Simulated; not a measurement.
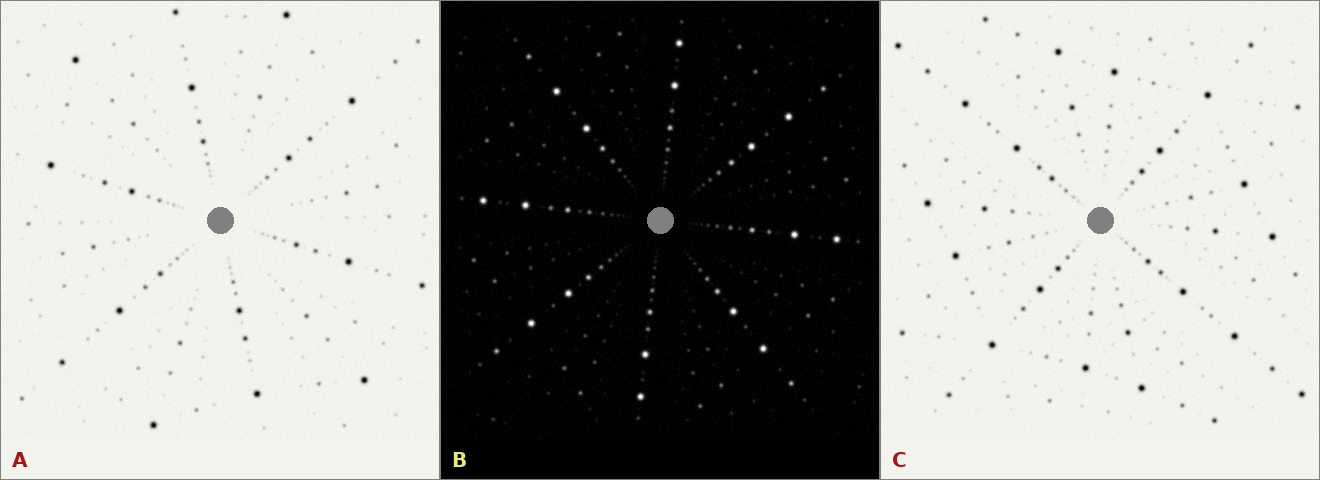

Simulated back-reflection Laue patterns (white X-rays, 0.45 to 2.2 Å, flat plate covering ±45° about the beam, kinematic intensities, seen from the source). Crystal: BiRh, space group Fm-3m (No. 225), a = 5.60 Å. Structure: coordinates from a relaxation with the program, DFT PBE, scalar-relativistic, plane waves, PAW; the starting structure was generated, so it need not be a known form of this composition.

Question: The directions [001], [110], [111] point towards the source, in some order. Which is which?

Answer: A: [111], symmetry 3m (a threefold axis with three mirror lines). B: [001], symmetry 4mm (a fourfold axis with mirror lines). C: [110], symmetry 2mm (a twofold axis with two mirror lines). The Laue class is m-3m.

The PBE cell relaxation behind this (6 atoms in its input) needed 2.6 min (wall time) on one thread of Arm Neoverse V1, with a peak memory of 0.64 GiB. The host was shared, so the time is rough. The program was a development build.
